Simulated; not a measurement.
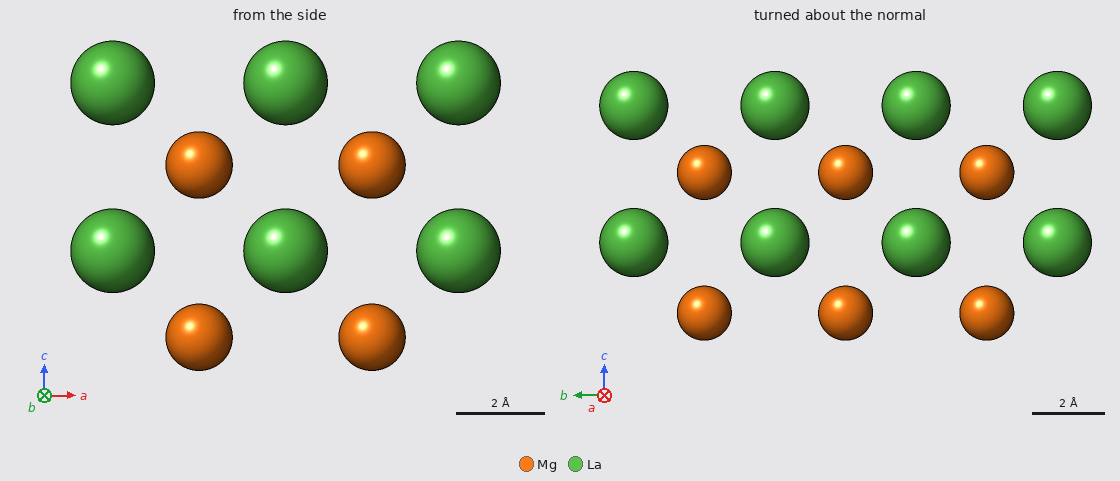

A spheres-only picture of a periodic slab, seen from the side and turned about the normal. The surface normal points up in side views; the vacuum is left out. 2×3 cells are drawn in the plane, with atoms at the edges repeated.

The cell holds 2 La, 2 Mg. The slab was cut from bulk LaMg (Pm-3m).

> What do the upper and lower surfaces expose?

The top face ends in La, the bottom face in Mg. The faces differ, so the slab can carry a dipole.

> What is the thickness of the slab?

About 6 Å from the lowest to the highest atom.

> What is the order of the atomic planes, starting from the top?

Four planes: La / Mg / La / Mg.

> Name the surface by its Miller indices.

(1 0 0).

The numbers come from DFT PBE, scalar-relativistic, plane waves, PAW, using a basis cut at 420 eV, k-point mesh 7×7×1, Gaussian smearing of 0.1 eV, no spin polarisation.

> Estimate the work function for the two faces.

2.49 eV at the top and 3.46 eV at the bottom.

The structure was taken from a structure type filled with these elements by a generator (whether the compound takes this form wasn't checked); a slab was cut from it. The atoms were relaxed in a fixed cell with DFT PBE, scalar-relativistic, plane waves, PAW, but for two held in place.

Time and hardware: the PBE relaxation behind this (4 atoms in its input) needed 18 s on 4 threads of Arm Neoverse N1, with a peak memory of 0.65 GiB. Command: `dft run input.yaml --threads 4 --pin off --max-ram 10240MiB --backend cpu --events-out ev --progress --plain --runs-dir out`. The host was shared with other jobs. The program was a development build.
